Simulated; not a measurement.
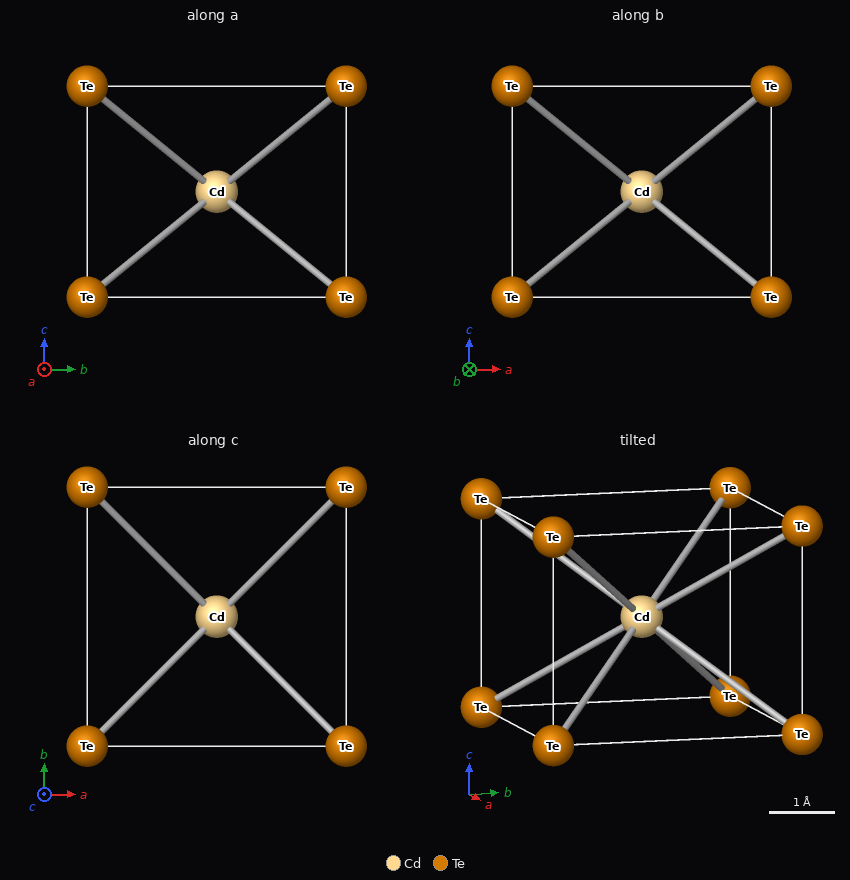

The image is a ball-and-stick drawing of a crystal, viewed along the a axis, along the b axis, along the c axis and slightly off an axis. Lines trace the edges of the conventional unit cell.

Lattice parameters: a = 4.0449 Å, b = 4.0449 Å, c = 3.2948 Å, α = 90.000°, β = 90.000°, γ = 90.000°.

Question: Put the structure into a CIF with its space group and independent sites.

Answer:
```cif
data_structure
_symmetry_space_group_name_H-M 'P 4/m m m'
_symmetry_Int_Tables_number 123
_cell_length_a 4.0449
_cell_length_b 4.0449
_cell_length_c 3.2948
_cell_angle_alpha 90.000
_cell_angle_beta 90.000
_cell_angle_gamma 90.000
_cell_volume 53.91
loop_
_atom_site_label
_atom_site_type_symbol
_atom_site_symmetry_multiplicity
_atom_site_Wyckoff_symbol
_atom_site_fract_x
_atom_site_fract_y
_atom_site_fract_z
_atom_site_occupancy
Cd1 Cd 1 d 0.5000 0.5000 0.5000 1
Te1 Te 1 a 0.0000 0.0000 0.0000 1
```

The model was built from a structure type filled with these elements by a generator (whether the compound takes this form wasn't checked). The picture shows the end point of a geometry optimisation with DFT r2SCAN, scalar-relativistic, plane waves, PAW.

The r2SCAN cell relaxation behind this (2 atoms in its input) took 98 s of wall time on one thread of Intel Xeon 6975P-C (Granite Rapids), with a peak memory of 0.81 GiB. Launch command: `dft run input.yaml --threads 1 --pin off --max-ram 3072MiB --backend cpu --events-out ev --progress --plain --runs-dir out`. The host was shared with other jobs. The program was a development build.
